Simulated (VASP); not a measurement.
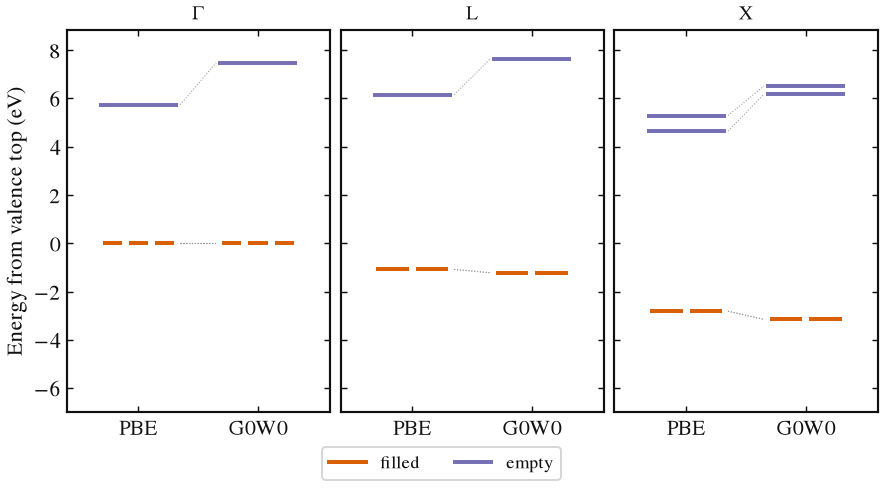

Levels at Γ, L and X in PBE and in G0W0, each set counted from its own valence top.

System: rocksalt AlN, space group Fm-3m, 2 atoms in the primitive cell, relaxed with r2SCAN; cubic a = 4.038 Å. Starting point: PBE, VASP PAW GW set, no spin polarisation, no spin-orbit coupling, 6×6×6 k mesh, 500 eV cutoff, Gaussian smearing of 0.01 eV (VASP). Many-body step: G0W0 with empty bands 49, screening cutoff 120 eV and frequency points 64.

Q: By how much does the gap open?

A: Over the k points that were corrected, the smallest gap goes from 4.65 eV in PBE (Γ to X) to 6.18 eV in G0W0 (Γ to X), a change of +1.53 eV (+33 %).

Q: What are the quasiparticle weights at the band edges?

A: The quasiparticle weight (renormalisation factor) lies between 0.79 and 0.84 for the top filled and first empty levels.

Q: Is the correction a rigid shift of the empty levels?

A: Counted from the valence top, the lowest empty level moves by +1.74 eV at Γ, +1.47 eV at L and +1.53 eV at X; over the 16 points that were corrected the shifts run from +1.26 to +1.90 eV: a spread of 0.64 eV on a mean of 1.62 eV, so one scissor shift doesn't describe this level. The top filled level also moves against the valence top, by −0.37 eV at (−0.33, 0.50, 0.17).

| k point | PBE direct gap (eV) | G0W0 direct gap (eV) |
| --- | --- | --- |
| Γ | 5.74 | 7.48 |
| L | 7.24 | 8.85 |
| X | 7.46 | 9.33 |

The k mesh is coarse (spacing up to 0.45 Å⁻¹), so the values aren't converged. The usual form of AlN is wurtzite. Bands, cutoffs and mesh are finite, so these values aren't at the basis limit.

Time and hardware: the VASP run behind this (2 atoms in its input) took 6.1 min on one MPI rank of Intel Xeon Platinum 8488C. Command: `mpirun -np 1 vasp_std`. The host was shared, so the time is rough.
